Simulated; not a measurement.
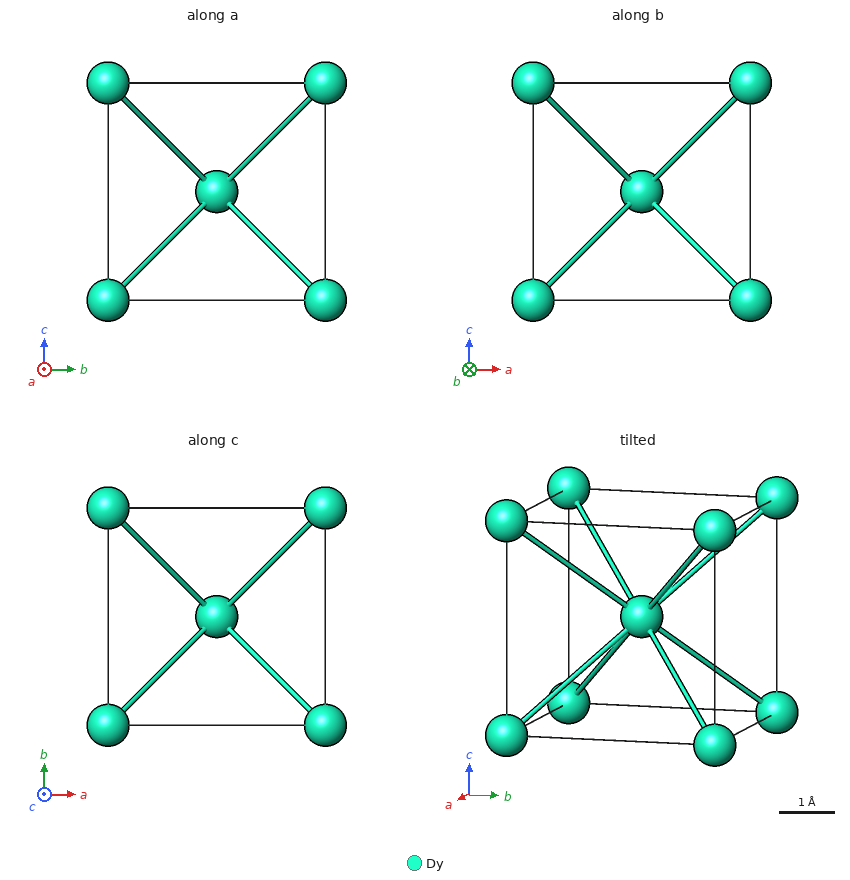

The crystal in a ball-and-stick representation, seen along the a axis, along the b axis, along the c axis and slightly off an axis. One conventional unit cell is framed, with atoms on its boundary repeated.

Lattice parameters: a = 3.9797 Å, b = 3.9797 Å, c = 3.9797 Å, α = 90.000°, β = 90.000°, γ = 90.000°.

Q: Transcribe the picture into a CIF in P1 with every atom of the cell.

A:
```cif
data_structure
_symmetry_space_group_name_H-M 'P 1'
_symmetry_Int_Tables_number 1
_cell_length_a 3.9797
_cell_length_b 3.9797
_cell_length_c 3.9797
_cell_angle_alpha 90.000
_cell_angle_beta 90.000
_cell_angle_gamma 90.000
_cell_volume 63.03
loop_
_atom_site_label
_atom_site_type_symbol
_atom_site_fract_x
_atom_site_fract_y
_atom_site_fract_z
_atom_site_occupancy
Dy1 Dy 0.0000 0.0000 0.0000 1
Dy2 Dy 0.5000 0.5000 0.5000 1
```

The model was built from a structure type filled with this element by a generator (whether the element takes this form wasn't checked). Earlier steps of the study may have refined or changed the cell and positions. It was the input of a calculation with the program.

Run time: the PBE+U single point behind this took 5.6 s (wall time) on 4 threads (processor not recorded). The program was a development build.
